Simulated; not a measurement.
# Te2Pt: how the settings move a single-point run

How sensitive is a single-point run of Te2Pt to its settings? A reference run comes first, then six runs with altered input.

Computed with an electronic-structure code (reference: DFT, PBEsol, plane waves, PAW, unless a step's input says otherwise).

3 further runs of the same task are left out: 1 for a known fault of the program, 2 that didn't finish.

## (1) The starting structure

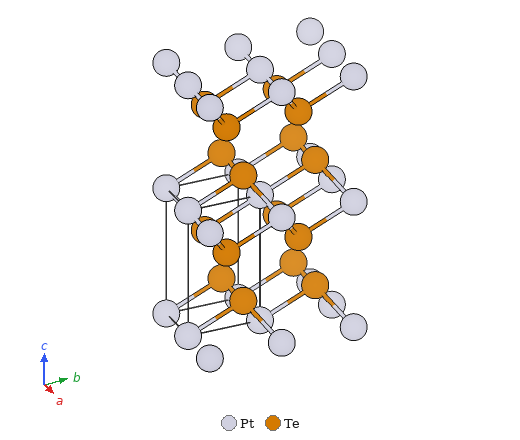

The starting structure, seen slightly off an axis (platinum light grey, tellurium orange). 2×2×2 cells are drawn. Atoms on the faces are drawn again on the opposite ones.

Structure file:

```cif
data_structure
_symmetry_space_group_name_H-M 'P 1'
_symmetry_Int_Tables_number 1
_cell_length_a 4.0382
_cell_length_b 4.0382
_cell_length_c 5.3110
_cell_angle_alpha 90.000
_cell_angle_beta 90.000
_cell_angle_gamma 120.000
_cell_volume 75.00
loop_
_atom_site_label
_atom_site_type_symbol
_atom_site_fract_x
_atom_site_fract_y
_atom_site_fract_z
_atom_site_occupancy
Pt1 Pt 0.00000 0.00000 0.00000 1
Te1 Te 0.33333 0.66667 0.25685 1
Te2 Te 0.66667 0.33333 0.74315 1
```

## (2) Baseline

The input, input.yaml:

```yaml
crystal:
  lattice:
    - [4.0381770495, 0.0, 0.0]
    - [-2.0190885248, 3.4971639098, 0.0]
    - [0.0, 0.0, 5.3109615756]
  atoms:
    - { symbol: Pt, position: [0.0, 0.0, 0.0] }
    - { symbol: Te, position: [0.3333333333, 0.6666666667, 0.2568463255] }
    - { symbol: Te, position: [0.6666666667, 0.3333333333, 0.7431536745] }
kpoints:
  mp_grid: { grid: [6, 6, 4] }
hamiltonian:
  xc: pbesol
scf:
  occupations: { method: fermi_dirac, width: 0.02 }
  n_extra_bands: 4
output:
  forces: true
  stress: true
  eigenvalues: true
```

On the command line:

```sh
> dft run input.yaml --threads 4 --pin off --max-ram 3686MiB --backend cpu --events-out ev --progress --plain --runs-dir out
```

The log of the run, cut to the lines that bear on the results:

```text
Warning: RAYON_NUM_THREADS=4 ignored (pool sized by the plan → 4); use --threads N
scf.n_extra_bands = 4 over 25 filled bands (N_el = 50.0): the run solves 29 bands
[...]
Pseudopotentials: kind: paw
Pseudopotential: Pt, paw, valence charge 18, recommended cutoff 420 eV (normal), Pt.paw
Pseudopotential: Te, paw, valence charge 16, recommended cutoff 420 eV (normal), Te.paw
Functional definition: PBEsol
[...]
Crystal: 3 atoms, lattice volume = 75.002 Å³
Basis set: ecut = 420 eV, 1433 PW (Γ), exchange–correlation on 54×54×72 points (8 copies of the dense FFT grid, shifted against one another)
Bands: 29, of which v1, the nominal top of the filled ones, is band 25 counted from 1 (24 counted from 0)
Symmetry: 12 space group operations
Space group: P-3m1 (ITA 164), of the structure as read, at distance tolerance 4.2e-5 Å
k-points: 24 of 144
[...]
SCF iter   1: F=—  HF=-26188.066938 eV  |F-HF|=—  |Δ(HF+E_count)|=         —  Δρ=4.66e-3  dr2=1.70e-2  ethr=1.77e-3  ⟨swp⟩=6.5  Hψ=3020  notcnv=0
[...]
SCF iter   6: F=-26188.062853 eV  HF=-26188.062853 eV  |F-HF|=1.05e-8  |Δ(HF+E_count)|=   2.93e-7  Δρ=5.40e-6  dr2=1.41e-8  ethr=2.00e-10  ⟨swp⟩=4.4  Hψ=3142  notcnv=0
[...]
SCF converged after 6 iterations
Free energy (F): -26188.062853 eV
[...]
E sigma→0 (E₀):  -26188.062252 eV
Entropy (-TS):   -0.001201 eV (-0.400 meV/atom)
Fermi energy:    13.196305 eV
[...]
--- Forces (eV/Å), atoms counted from 1 ---
  atom   1  Pt    -0.00000000     0.00000000     0.00000000
  atom   2  Te    -0.00000000     0.00000000    -0.05582667
  atom   3  Te     0.00000000     0.00000000     0.05582667
[...]
--- Stress (GPa, compression-positive) ---
       -1.048689      -0.000000      -0.000000
       -0.000000      -1.048689       0.000000
       -0.000000       0.000000      -1.857257
  P = ⅓ Tr σ = -1.3182 GPa (-13.182 kbar)
--- Band table (eV; the first three rows and the last of 24) ---
[...]
```

Wall time 4.1 s (4 threads of an x86-64 CPU, shared host); peak memory 0.42 GiB.

## (3) Variant: occupations.method gaussian, occupations.width 0.05

Changes to input.yaml since step 2:

```diff
@@ -14,3 +14,3 @@
 scf:
-  occupations: { method: fermi_dirac, width: 0.02 }
+  occupations: { method: gaussian, width: 0.05 }
   n_extra_bands: 4
```

On the command line:

```sh
> dft run input.yaml --threads 4 --pin off --max-ram 3686MiB --backend cpu --events-out ev --progress --plain --runs-dir out
```

The log of the run, cut to the lines that bear on the results:

```text
Warning: RAYON_NUM_THREADS=4 ignored (pool sized by the plan → 4); use --threads N
scf.n_extra_bands = 4 over 25 filled bands (N_el = 50.0): the run solves 29 bands
[...]
[... 4 set-up lines as earlier in the session ...]
[...]
Crystal: 3 atoms, lattice volume = 75.002 Å³
Basis set: ecut = 420 eV, 1433 PW (Γ), exchange–correlation on 54×54×72 points (8 copies of the dense FFT grid, shifted against one another)
Bands: 29, of which v1, the nominal top of the filled ones, is band 25 counted from 1 (24 counted from 0)
[... 2 set-up lines as earlier in the session ...]
k-points: 24 of 144
[...]
SCF iter   1: F=—  HF=-26188.066883 eV  |F-HF|=—  |Δ(HF+E_count)|=         —  Δρ=4.67e-3  dr2=1.70e-2  ethr=1.77e-3  ⟨swp⟩=6.2  Hψ=2989  notcnv=0
[...]
SCF iter   6: F=-26188.062793 eV  HF=-26188.062793 eV  |F-HF|=1.85e-8  |Δ(HF+E_count)|=   1.30e-7  Δρ=6.67e-6  dr2=3.55e-8  ethr=2.00e-10  ⟨swp⟩=6.8  Hψ=2979  notcnv=0
[...]
SCF converged after 6 iterations
Free energy (F): -26188.062793 eV
[...]
E sigma→0 (E₀):  -26188.062222 eV
Entropy (-TS):   -0.001141 eV (-0.380 meV/atom)
Fermi energy:    13.197412 eV
[...]
--- Forces (eV/Å), atoms counted from 1 ---
  atom   1  Pt     0.00000000     0.00000000     0.00000000
  atom   2  Te    -0.00000000     0.00000000    -0.05614769
  atom   3  Te     0.00000000     0.00000000     0.05614769
[...]
--- Stress (GPa, compression-positive) ---
       -1.047732      -0.000000      -0.000000
       -0.000000      -1.047732       0.000000
       -0.000000       0.000000      -1.855865
  P = ⅓ Tr σ = -1.3171 GPa (-13.171 kbar)
--- Band table (eV; the first three rows and the last of 24) ---
[...]
```

It took 3.6 s on 4 threads of an x86-64 CPU, shared host; peak memory 0.41 GiB.

Changing the smearing leaves the energy as it was (0.0 meV/atom).

## (4) Changed: mp_grid.grid [3, 3, 3]

Changes to input.yaml since step 2:

```diff
@@ -10,3 +10,3 @@
 kpoints:
-  mp_grid: { grid: [6, 6, 4] }
+  mp_grid: { grid: [3, 3, 3] }
 hamiltonian:
```

On the command line:

```sh
> dft run input.yaml --threads 4 --pin off --max-ram 3686MiB --backend cpu --events-out ev --progress --plain --runs-dir out
```

The log of the run, cut to the lines that bear on the results:

```text
Warning: RAYON_NUM_THREADS=4 ignored (pool sized by the plan → 4); use --threads N
scf.n_extra_bands = 4 over 25 filled bands (N_el = 50.0): the run solves 29 bands
[...]
[... 4 set-up lines as earlier in the session ...]
[...]
Crystal: 3 atoms, lattice volume = 75.002 Å³
Basis set: ecut = 420 eV, 1433 PW (Γ), exchange–correlation on 54×54×72 points (8 copies of the dense FFT grid, shifted against one another)
Bands: 29, of which v1, the nominal top of the filled ones, is band 25 counted from 1 (24 counted from 0)
[... 2 set-up lines as earlier in the session ...]
k-points: 7 of 27
[...]
SCF iter   1: F=—  HF=-26188.011989 eV  |F-HF|=—  |Δ(HF+E_count)|=         —  Δρ=4.38e-3  dr2=1.46e-2  ethr=1.77e-3  ⟨swp⟩=6.7  Hψ=886  notcnv=0
[...]
SCF iter   8: F=-26188.007623 eV  HF=-26188.007623 eV  |F-HF|=2.07e-9  |Δ(HF+E_count)|=   1.45e-9  Δρ=1.96e-6  dr2=4.12e-9  ethr=2.00e-10  ⟨swp⟩=5.6  Hψ=719  notcnv=0
[...]
SCF converged after 8 iterations
Free energy (F): -26188.007623 eV
[...]
E sigma→0 (E₀):  -26188.003584 eV
Entropy (-TS):   -0.008079 eV (-2.693 meV/atom)
Fermi energy:    13.045912 eV
[...]
--- Forces (eV/Å), atoms counted from 1 ---
  atom   1  Pt     0.00000000    -0.00000000     0.00000000
  atom   2  Te    -0.00000000    -0.00000000    -0.29017425
  atom   3  Te     0.00000000     0.00000000     0.29017425
[...]
--- Stress (GPa, compression-positive) ---
       -0.371873      -0.000000      -0.000000
       -0.000000      -0.371873       0.000000
       -0.000000       0.000000      -1.196889
  P = ⅓ Tr σ = -0.6469 GPa (-6.469 kbar)
--- Band table (eV; the first three rows and the last of 7) ---
[...]
```

It took 2.9 s on 4 threads of an x86-64 CPU, shared host; peak memory 0.37 GiB.

Changing the k-point mesh moves the energy by +18.4 meV/atom, and the pressure goes from -1.3 to -0.6 GPa and the largest force goes from 0.06 to 0.29 eV/Å. The energy is not variational in the mesh, so the sign tells nothing. Cost: 8 SCF cycles against 6, 2.9 s against 4.1 s.

## (5) Changed: ecutwfc 200

Changes to input.yaml since step 2:

```diff
@@ -20 +20,3 @@
   eigenvalues: true
+basis:
+  ecutwfc: 200
```

On the command line:

```sh
> dft run input.yaml --threads 4 --pin off --max-ram 3686MiB --backend cpu --events-out ev --progress --plain --runs-dir out
```

The log of the run, cut to the lines that bear on the results:

```text
Warning: basis.ecutwfc = 200 eV is below the records' recommended 420 eV, and the density's cutoff is lower with it unless basis.ecutrho_ratio is high enough to keep the records' density cutoff: compare with a run at a higher cutoff
Warning: RAYON_NUM_THREADS=4 ignored (pool sized by the plan → 4); use --threads N
scf.n_extra_bands = 4 over 25 filled bands (N_el = 50.0): the run solves 29 bands
[...]
[... 4 set-up lines as earlier in the session ...]
[...]
Crystal: 3 atoms, lattice volume = 75.002 Å³
Basis set: ecut = 200 eV, 481 PW (Γ), exchange–correlation on 40×40×50 points (8 copies of the dense FFT grid, shifted against one another)
Bands: 29, of which v1, the nominal top of the filled ones, is band 25 counted from 1 (24 counted from 0)
[... 2 set-up lines as earlier in the session ...]
k-points: 24 of 144
[...]
SCF iter   1: F=—  HF=-26164.714009 eV  |F-HF|=—  |Δ(HF+E_count)|=         —  Δρ=9.31e-2  dr2=4.22e0  ethr=1.77e-3  ⟨swp⟩=6.0  Hψ=2528  notcnv=0
[...]
SCF iter   8: F=-26162.470519 eV  HF=-26162.470519 eV  |F-HF|=5.13e-10  |Δ(HF+E_count)|=  5.46e-11  Δρ=2.53e-6  dr2=4.17e-9  ethr=2.00e-10  ⟨swp⟩=4.0  Hψ=2078  notcnv=0
[...]
SCF converged after 8 iterations
Free energy (F): -26162.470519 eV
[...]
E sigma→0 (E₀):  -26162.469364 eV
Entropy (-TS):   -0.002310 eV (-0.770 meV/atom)
Fermi energy:    13.129002 eV
[...]
--- Forces (eV/Å), atoms counted from 1 ---
  atom   1  Pt     0.00000000    -0.00000000     0.00000000
  atom   2  Te    -0.00000000     0.00000000    -0.37480046
  atom   3  Te     0.00000000    -0.00000000     0.37480046
[...]
--- Stress (GPa, compression-positive) ---
       -3.567777      -0.000000      -0.000000
       -0.000000      -3.567777       0.000000
       -0.000000       0.000000      -1.394044
  P = ⅓ Tr σ = -2.8432 GPa (-28.432 kbar)
--- Band table (eV; the first three rows and the last of 24) ---
[...]
```

It took 2.6 s on 4 threads of an x86-64 CPU, shared host; peak memory 0.34 GiB.

Changing the cutoff moves the energy by +8.53 eV/atom, and the pressure goes from -1.3 to -2.8 GPa and the largest force goes from 0.06 to 0.37 eV/Å. The lower cutoff gives the higher energy: the smaller basis describes the state less well. The log warns that the cutoff is under what these potentials recommend, so the shift is basis error. Cost: 8 SCF cycles against 6, 2.6 s against 4.1 s.

## (6) Changed: ecutwfc 900

Changes to input.yaml since step 2:

```diff
@@ -20 +20,3 @@
   eigenvalues: true
+basis:
+  ecutwfc: 900
```

On the command line:

```sh
> dft run input.yaml --threads 4 --pin off --max-ram 3686MiB --backend cpu --events-out ev --progress --plain --runs-dir out
```

The log of the run, cut to the lines that bear on the results:

```text
Warning: RAYON_NUM_THREADS=4 ignored (pool sized by the plan → 4); use --threads N
scf.n_extra_bands = 4 over 25 filled bands (N_el = 50.0): the run solves 29 bands
[...]
[... 4 set-up lines as earlier in the session ...]
[...]
Crystal: 3 atoms, lattice volume = 75.002 Å³
Basis set: ecut = 900 eV, 4549 PW (Γ), exchange–correlation on 80×80×108 points (8 copies of the dense FFT grid, shifted against one another)
Bands: 29, of which v1, the nominal top of the filled ones, is band 25 counted from 1 (24 counted from 0)
[... 2 set-up lines as earlier in the session ...]
k-points: 24 of 144
[...]
SCF iter   1: F=—  HF=-26188.072309 eV  |F-HF|=—  |Δ(HF+E_count)|=         —  Δρ=4.64e-3  dr2=1.71e-2  ethr=1.77e-3  ⟨swp⟩=6.8  Hψ=3044  notcnv=0
[...]
SCF iter   6: F=-26188.068053 eV  HF=-26188.068053 eV  |F-HF|=9.48e-9  |Δ(HF+E_count)|=   2.97e-7  Δρ=5.46e-6  dr2=1.45e-8  ethr=2.00e-10  ⟨swp⟩=5.1  Hψ=3381  notcnv=0
[...]
SCF converged after 6 iterations
Free energy (F): -26188.068053 eV
[...]
E sigma→0 (E₀):  -26188.067452 eV
Entropy (-TS):   -0.001201 eV (-0.400 meV/atom)
Fermi energy:    13.196017 eV
[...]
--- Forces (eV/Å), atoms counted from 1 ---
  atom   1  Pt    -0.00000000     0.00000000     0.00000000
  atom   2  Te    -0.00000000     0.00000000    -0.05689735
  atom   3  Te     0.00000000     0.00000000     0.05689735
[...]
--- Stress (GPa, compression-positive) ---
       -1.060737      -0.000000      -0.000000
       -0.000000      -1.060737       0.000000
       -0.000000       0.000000      -1.867806
  P = ⅓ Tr σ = -1.3298 GPa (-13.298 kbar)
--- Band table (eV; the first three rows and the last of 24) ---
[...]
```

Wall time 7.2 s (4 threads of an x86-64 CPU, shared host); peak memory 0.61 GiB.

Changing the cutoff moves the energy by -1.7 meV/atom. More plane waves (900 against 420 eV) lower the energy, so the reference carries about that much basis error. Cost: 7.2 s against 4.1 s.

## (7) Changed: occupations.method cold, occupations.width 0.2

Changes to input.yaml since step 2:

```diff
@@ -14,3 +14,3 @@
 scf:
-  occupations: { method: fermi_dirac, width: 0.02 }
+  occupations: { method: cold, width: 0.2 }
   n_extra_bands: 4
```

On the command line:

```sh
> dft run input.yaml --threads 4 --pin off --max-ram 3686MiB --backend cpu --events-out ev --progress --plain --runs-dir out
```

The log of the run, cut to the lines that bear on the results:

```text
Warning: RAYON_NUM_THREADS=4 ignored (pool sized by the plan → 4); use --threads N
scf.n_extra_bands = 4 over 25 filled bands (N_el = 50.0): the run solves 29 bands
[...]
[... 4 set-up lines as earlier in the session ...]
[...]
Crystal: 3 atoms, lattice volume = 75.002 Å³
Basis set: ecut = 420 eV, 1433 PW (Γ), exchange–correlation on 54×54×72 points (8 copies of the dense FFT grid, shifted against one another)
Bands: 29, of which v1, the nominal top of the filled ones, is band 25 counted from 1 (24 counted from 0)
[... 2 set-up lines as earlier in the session ...]
k-points: 24 of 144
[...]
SCF converged after 6 iterations
Stability not checked: this state was not tested for a lower state beside it, because cold or Methfessel-Paxton smearing, or corrected tetrahedra, fill the levels in a way that the test cannot read (fill_not_monotonic; see scf.lower_state_search)
Free energy (F): -26188.062153 eV
[...]
E sigma→0 (E₀):  -26188.061728 eV
Entropy (-TS):   -0.001277 eV (-0.426 meV/atom)
Fermi energy:    13.216400 eV
[...]
--- Forces (eV/Å), atoms counted from 1 ---
  atom   1  Pt    -0.00000000    -0.00000000     0.00000000
  atom   2  Te    -0.00000000    -0.00000000    -0.05525466
  atom   3  Te     0.00000000     0.00000000     0.05525466
[...]
--- Stress (GPa, compression-positive) ---
       -1.027740      -0.000000      -0.000000
       -0.000000      -1.027740       0.000000
       -0.000000       0.000000      -1.795510
  P = ⅓ Tr σ = -1.2837 GPa (-12.837 kbar)
--- Band table (eV; the first three rows and the last of 24) ---
[...]
```

It took 3 s on 4 threads of an x86-64 CPU, shared host; peak memory 0.42 GiB.

Changing the smearing hardly moves the energy: +0.2 meV/atom.

## (8) Changing settings: occupations.width 0.05

Changes to input.yaml since step 2:

```diff
@@ -14,3 +14,3 @@
 scf:
-  occupations: { method: fermi_dirac, width: 0.02 }
+  occupations: { method: fermi_dirac, width: 0.05 }
   n_extra_bands: 4
```

On the command line:

```sh
> dft run input.yaml --threads 4 --pin off --max-ram 3686MiB --backend cpu --events-out ev --progress --plain --runs-dir out
```

The log of the run, cut to the lines that bear on the results:

```text
Warning: RAYON_NUM_THREADS=4 ignored (pool sized by the plan → 4); use --threads N
scf.n_extra_bands = 4 over 25 filled bands (N_el = 50.0): the run solves 29 bands
[...]
[... 4 set-up lines as earlier in the session ...]
[...]
Crystal: 3 atoms, lattice volume = 75.002 Å³
Basis set: ecut = 420 eV, 1433 PW (Γ), exchange–correlation on 54×54×72 points (8 copies of the dense FFT grid, shifted against one another)
Bands: 29, of which v1, the nominal top of the filled ones, is band 25 counted from 1 (24 counted from 0)
[... 2 set-up lines as earlier in the session ...]
k-points: 24 of 144
[...]
SCF iter   1: F=—  HF=-26188.070100 eV  |F-HF|=—  |Δ(HF+E_count)|=         —  Δρ=4.62e-3  dr2=1.67e-2  ethr=1.77e-3  ⟨swp⟩=6.2  Hψ=2989  notcnv=0
[...]
SCF iter   6: F=-26188.066119 eV  HF=-26188.066119 eV  |F-HF|=4.83e-8  |Δ(HF+E_count)|=   1.61e-8  Δρ=5.89e-6  dr2=5.75e-8  ethr=2.00e-10  ⟨swp⟩=6.2  Hψ=2947  notcnv=0
[...]
SCF converged after 6 iterations
Free energy (F): -26188.066119 eV
[...]
E sigma→0 (E₀):  -26188.061913 eV
Entropy (-TS):   -0.008412 eV (-2.804 meV/atom)
Fermi energy:    13.216072 eV
[...]
--- Forces (eV/Å), atoms counted from 1 ---
  atom   1  Pt     0.00000000     0.00000000     0.00000000
  atom   2  Te    -0.00000000     0.00000000    -0.05533730
  atom   3  Te     0.00000000    -0.00000000     0.05533730
[...]
--- Stress (GPa, compression-positive) ---
       -1.028113      -0.000000      -0.000000
       -0.000000      -1.028113       0.000000
       -0.000000       0.000000      -1.794948
  P = ⅓ Tr σ = -1.2837 GPa (-12.837 kbar)
--- Band table (eV; the first three rows and the last of 24) ---
[...]
```

Wall time 3.1 s (4 threads of an x86-64 CPU, shared host); peak memory 0.42 GiB.

Changing the smearing leaves the energy as it was (+0.1 meV/atom).

## (9) Side by side

```csv
run,ending,energy change,pressure (GPa),gap (eV),force (eV/Å),cycles,time
reference,converged,0,-1.3,0.00,0.06,6,4.1 s
"1: occupations.method gaussian, occupations.width 0.05",converged,0.0 meV/atom (σ→0),-1.3,0.00,0.06,6,3.6 s
"2: mp_grid.grid [3, 3, 3]",converged,+18.4 meV/atom,-0.6,0.00,0.29,8,2.9 s
3: ecutwfc 200,converged,+8.53 eV/atom,-2.8,0.00,0.37,8,2.6 s
4: ecutwfc 900,converged,-1.7 meV/atom,-1.3,0.00,0.06,6,7.2 s
"5: occupations.method cold, occupations.width 0.2",converged,+0.2 meV/atom (σ→0),-1.3,0.00,0.06,6,3 s
6: occupations.width 0.05,converged,+0.1 meV/atom (σ→0),-1.3,0.00,0.06,6,3.1 s
```

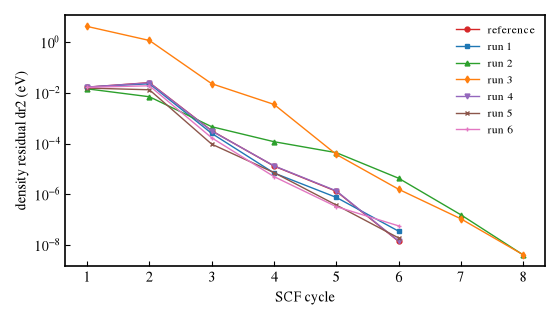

Residual by cycle in the longest SCF loop of each run; runs are numbered as in the table.

Run 3 ran under the cutoff that the potentials recommend, as the log warns, so basis error is mixed into its values, and swamps them where the cutoff is far short. Of the variants the dearest is «ecutwfc 900» (7.2 s), the cheapest «ecutwfc 200» (2.6 s), on a shared host.
